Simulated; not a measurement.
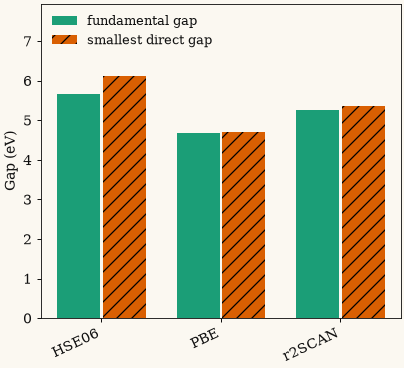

Gaps of BN (slab), 2 atoms in the cell, honeycomb monolayer type, at several levels of theory on one cell (plane waves and PAW; edges over the mesh and the special points).

> How does the gap depend on the level, and does its kind change?

In rising order: PBE 4.68 eV, r2SCAN 5.27 eV and HSE06 5.67 eV. It is indirect at every level.

Run times: 3 timed runs behind this (inputs of 2 atoms) took 0.53 to 15 s of wall time each, on 4 threads of AMD EPYC 9R45 (Zen 5). The hosts were shared, so the times are rough. The program was a development build.
